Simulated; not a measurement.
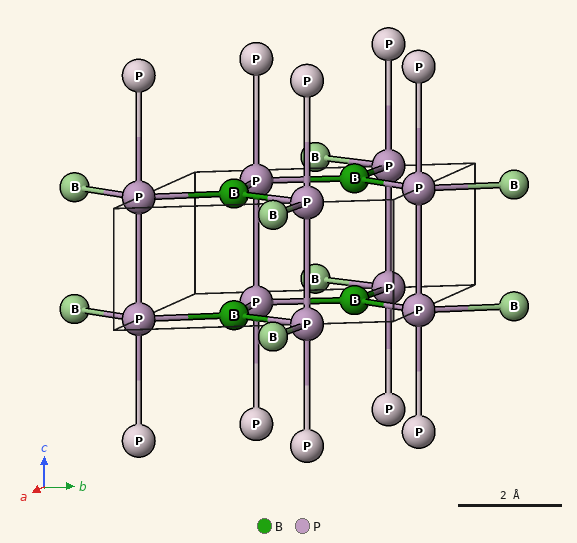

This ball-and-stick model is shown slightly off an axis. The parallelepiped is the conventional unit cell. Bonded atoms from the next cells complete the picture, in fainter colours. Cell: a = 5.60 Å, b = 5.60 Å, c = 2.39 Å, α = 90.00°, β = 90.00°, γ = 120.00°.

The structure comes from a structure type filled with these elements by a generator (whether the compound takes this form wasn't checked). Earlier steps of the study, as a rule a relaxation of our own, may have changed the cell and positions, so they can lie some per cent off the listed ones. It went into a calculation with the program.

Q: Notes on the structure:

A: The stoichiometry is B2P3. The symmetry is that of P-62m (No. 189), on a primitive hexagonal lattice. Atoms per cell: 5 (2 B, 3 P). The neighbours of B are three P in a trigonal planar arrangement at about 1.9 Å. The P atoms are each bonded to two B and two P (about 1.9 Å to B, 2.4 Å to P). The bonds build a three-dimensional framework.

Theory: DFT PBE, scalar-relativistic, plane waves, PAW. Numerical settings: a basis cut at 420 eV, a 12×12×16 sampling of the Brillouin zone, Gaussian smearing of 0.1 eV, no spin polarisation.

Q: Metal or not?

A: No gap: in this calculation bands cross the Fermi level.

Q: Predict the Bader charges.

A: B +0.29 e; P -0.20 e.

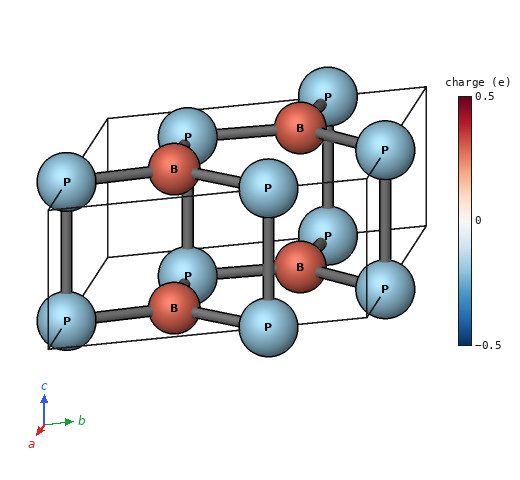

The atoms coloured by those charges. The run's cell of 5 atoms is drawn.

Q: Are forces and stress small enough to call this relaxed?

A: Yes. All forces vanish to within 0.01 eV/Å. The pressure is 0.0 GPa, close to zero.

Time and hardware: the PBE single point behind this (5 atoms in its input) took 1.9 min (wall time) on one thread of Arm Neoverse V1, with a peak memory of 0.52 GiB. Launch command: `dft run input.yaml --threads 1 --pin off --max-ram 2560MiB --backend cpu --events-out ev --progress --plain --runs-dir out`. The host was shared with other jobs. The program was a development build.
